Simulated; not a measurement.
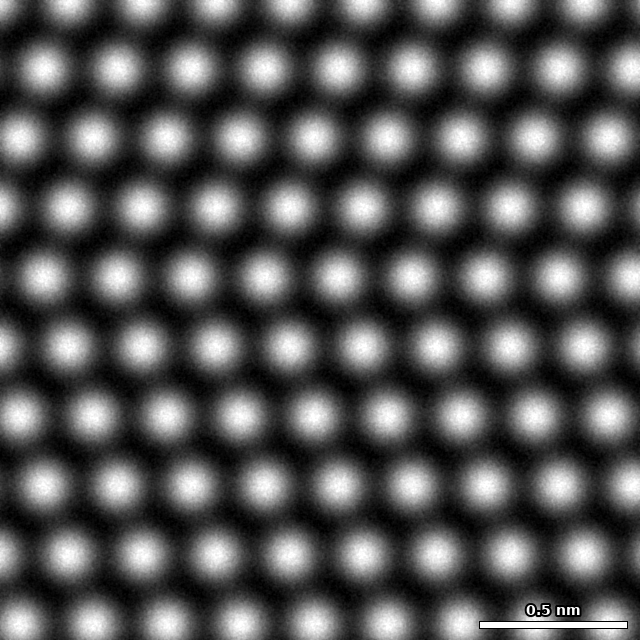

Integrated-DPC-like image of Ti (Fm-3m, No. 225) along [110]. Simulated as the projected potential of neutral atoms (B = 0.5 Å²) blurred by a 1.27 Å probe, the thin-sample limit of integrated differential phase contrast. Shot noise was added.

One planar defect was built into the perfect crystal by geometry alone, without relaxation. Host structure: the geometry given to an electronic-structure calculation, possibly off equilibrium; the starting structure was generated, so it need not be a known form of this composition.

### Find the planar defect and say what kind it is.

A twin boundary runs horizontally about 10 Å below the top edge. The part above it is the mirror image of the part below, so slanted rows of columns change direction there; the row on the boundary belongs to both.

Run time: the PBE single point behind this took 0.24 s of wall time on 4 threads (processor not recorded). The program was a development build.
